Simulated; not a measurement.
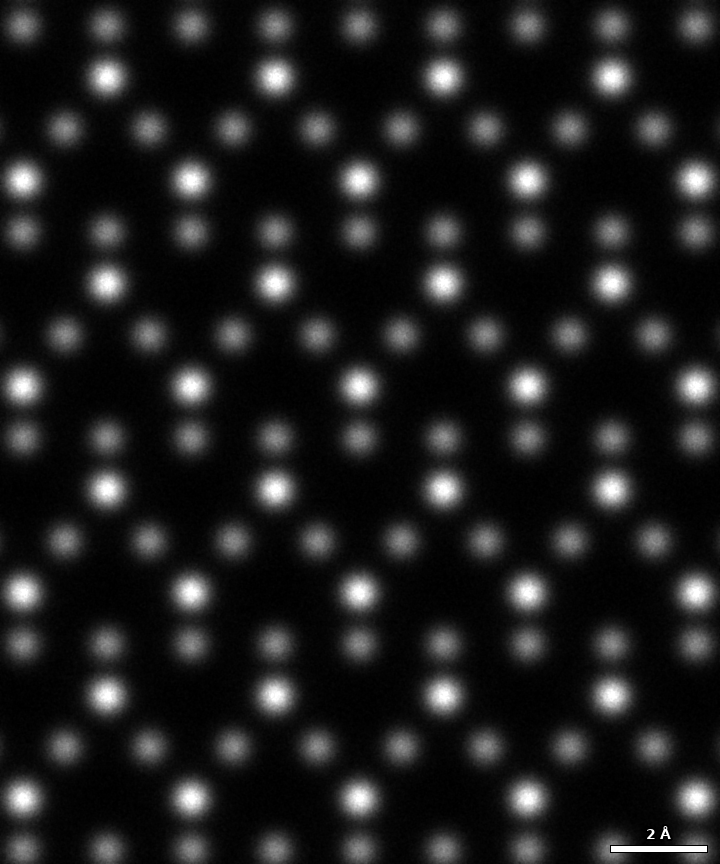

Dark-field STEM-like image of In (Pm-3n, No. 223) along [211]. The image is simulated as a sum over atoms of Z^1.7, blurred by a 0.56 Å probe (no channelling). The probe carries 15 % of its weight in a tail 2.5 times as wide. Shot noise was added. Atomic positions: the geometry given to an electronic-structure calculation, possibly off equilibrium; the starting structure was generated, so it need not be a known form of this composition.

**What can be read from this image?**

The columns repeat on a rectangular net of 3.56 × 4.36 Å (plane group p2mg). The brightest columns hold 2 In per repeat; in falling brightness follow 1 In (about 50 %). Brightness is counted from the darkest point of the image. The closest visible columns (In and In) are 1.09 Å apart in projection. Along the beam the structure repeats every 15.09 Å.

Timing: the calculation behind this (8 atoms in its input) took 3.7 s on 4 threads of AMD EPYC 7B13 (Zen 3), with a peak memory of 0.81 GiB. The host was shared, so the time is rough. The program was a development build.
